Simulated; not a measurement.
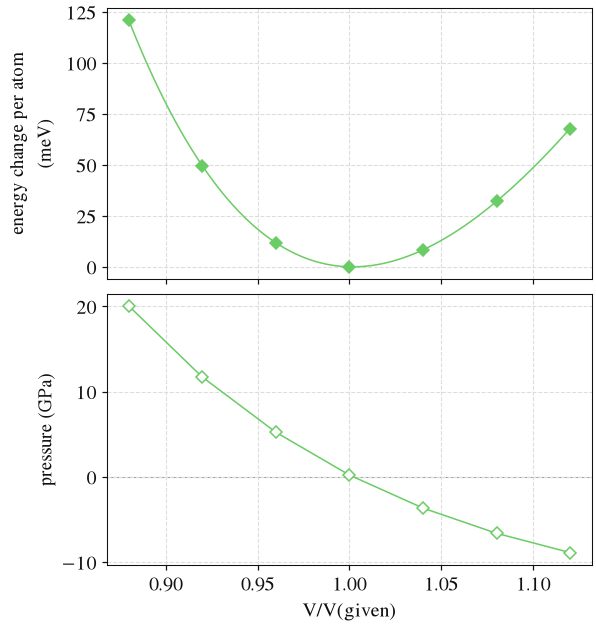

The figure shows the energy change per atom and pressure against V/V(given) for Pd, space group Pm-3m (No. 221).

Cell as given: a = 3.725 Å, b = 3.725 Å, c = 3.725 Å, α = 60.00°, β = 60.00°, γ = 60.00°; 2 atoms.

Method: plane-wave DFT, scalar-relativistic PAW made under PBE with cores redone for the functional, no dispersion; the given relaxed cell is scaled uniformly, energy at zero smearing counts from the unscaled cell, pressure at the given Fermi-Dirac smearing is positive in compression. Level: revPBE, spin-polarised. The state reached is without moments.

```csv
setting,value
wave cutoff,420 eV
smearing width,0.05 eV
k mesh,12×12×12
```

V(given) is 18.27 Å³/atom.

The numbers behind the figure:

| V/V(given) | energy change per atom (meV) | pressure (GPa) |
| --- | --- | --- |
| 0.88 | 121 | 20.04 |
| 0.92 | 50 | 11.70 |
| 0.96 | 12 | 5.23 |
| 1.00 | 0 | 0.21 |
| 1.04 | 8 | −3.66 |
| 1.08 | 32 | −6.62 |
| 1.12 | 68 | −8.88 |

Caveats: search for a lower magnetic state is off.

Timing: 7 timed runs behind this (revPBE equation of state; inputs of 2 atoms) took 1.1 to 3.3 s of wall time each (median 2.3 s), on 2 threads of Intel Xeon 6975P-C (Granite Rapids). The hosts were shared, and the program was a development build.
